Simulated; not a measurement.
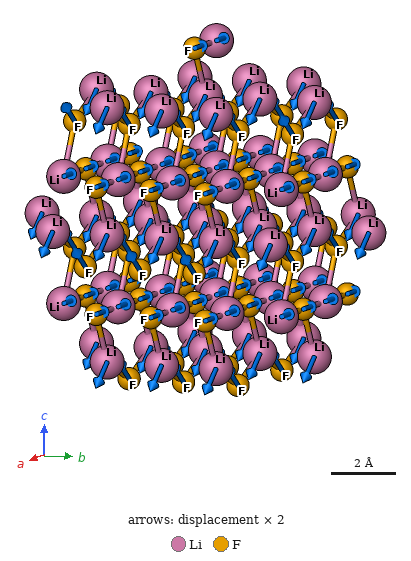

This is a relaxation of a crystal of LiF (a generated structure, set up in Pm) (coarse preliminary run). The starting structure is drawn; blue arrows show the displacements (the part carried along by the change of the cell is left out), 2 times their true length.

The picture is a ball-and-stick view of the atoms within 5.8 Å of the atom that moves most (axes of the cell of the calculation), seen slightly off an axis.

These are results of DFT PBE, scalar-relativistic, plane waves, PAW, not measurements. Settings: plane-wave cutoff 420 eV; k-point mesh 6 × 10 × 4; occupations gaussian; smearing width 0.1 eV; no spin polarisation; cell and atoms relaxed; force threshold 0.04 eV/Å; at most 70 steps.

What did the optimiser do to the structure, and how much energy did it gain?

The largest moves relative to the cell, 0.60 Å, are those of Li and F atoms. Largest moves by element: Li 0.60 Å, F 0.60 Å. The drawn cell changes as follows: a 3.575 → 3.810 Å (+6.6 %), b 1.862 → 3.925 Å (+110.8 %), c 4.052 → 3.810 Å (−6.0 %); the volume changes by +111.3 %. Some distances before and after: Li–Li 1.862 → 3.925 Å, Li–Li 1.867 → 2.694 Å, F–Li 2.573 → 1.905 Å, F–Li 1.788 → 1.905 Å. New near contacts form: F–Li (2.57 → 1.91 Å). Bond angles that change, for instance: F–Li–F 142.0° → 90.0°, Li–F–Li 142.0° → 90.0°, F–Li–F 133.2° → 180.0°. The space group (tolerance 0.01 Å) goes from Pm (No. 6) to P4/mmm (No. 123). The energy falls by 2269 meV per atom in 28 accepted moves (36 points after the start). The largest force component goes from 4.9 to under 0.0001 eV/Å. Pressure: 78.64 GPa at the start and 0.10 GPa at the end. The line search rejected the trial step at point 34 of the run, counted from 0. The SCF was repeated 7 times at an unchanged geometry on a basis and grid sized afresh for the cell, which shifted the energy by 143 meV per atom at most. Cost: 3.5 min on 1 thread of Arm Neoverse V1 (shared host), peak memory 0.37 GiB.
